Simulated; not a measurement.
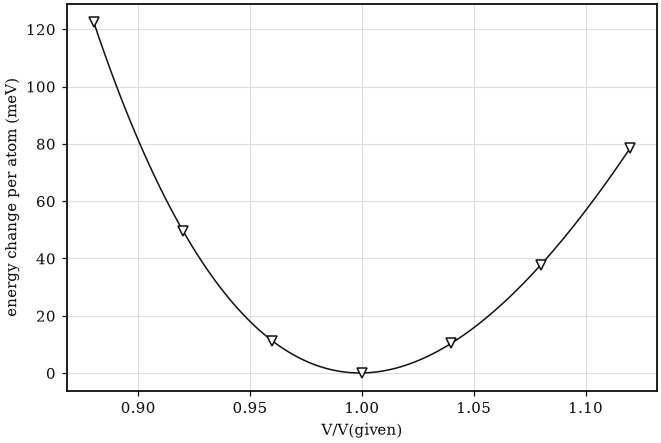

The plot gives the computed energy change per atom against V/V(given) for Ni, space group Pm-3m (No. 221).

The given structure:
```cif
data_structure
_symmetry_space_group_name_H-M 'P 1'
_symmetry_Int_Tables_number 1
_cell_length_a 2.2600
_cell_length_b 2.2600
_cell_length_c 2.2600
_cell_angle_alpha 90.000
_cell_angle_beta 90.000
_cell_angle_gamma 90.000
_cell_volume 11.54
loop_
_atom_site_label
_atom_site_type_symbol
_atom_site_fract_x
_atom_site_fract_y
_atom_site_fract_z
_atom_site_occupancy
Ni1 Ni 0.00000 0.00000 0.00000 1
```

Computed with an electronic-structure code: plane-wave DFT, scalar-relativistic PAW made under PBE with cores redone for the functional, no dispersion; the given relaxed cell is scaled uniformly, energy at zero smearing counts from the unscaled cell, pressure at the given Fermi-Dirac smearing is positive in compression. Level: LDA, spin-polarised. The state reached is ferromagnetic.

- wave cutoff: 420 eV
- smearing width: 0.05 eV
- k mesh: 23×23×23

V(given) is 11.54 Å³/atom.

From this curve and the settings, what does the calculation give for the pressure and largest site moment at the same points?

The pressure falls from 32.24 GPa at V/V(given) 0.88 to −15.97 GPa at 1.12, and changes sign near 1.00. The largest site moment rises from 0.35 μB at V/V(given) 0.88 to 0.59 μB at 1.12.

```csv
V/V(given),pressure (GPa),largest site moment (μB)
0.88,32.24,0.35
0.92,18.93,0.39
0.96,8.36,0.43
1.00,-0.03,0.46
1.04,-6.66,0.50
1.08,-11.88,0.54
1.12,-15.97,0.59
```

Timing: 7 timed runs behind this took 6.6 to 9.4 s of wall time each (median 7.8 s), on 2 threads (processor not recorded). The program was a development build.
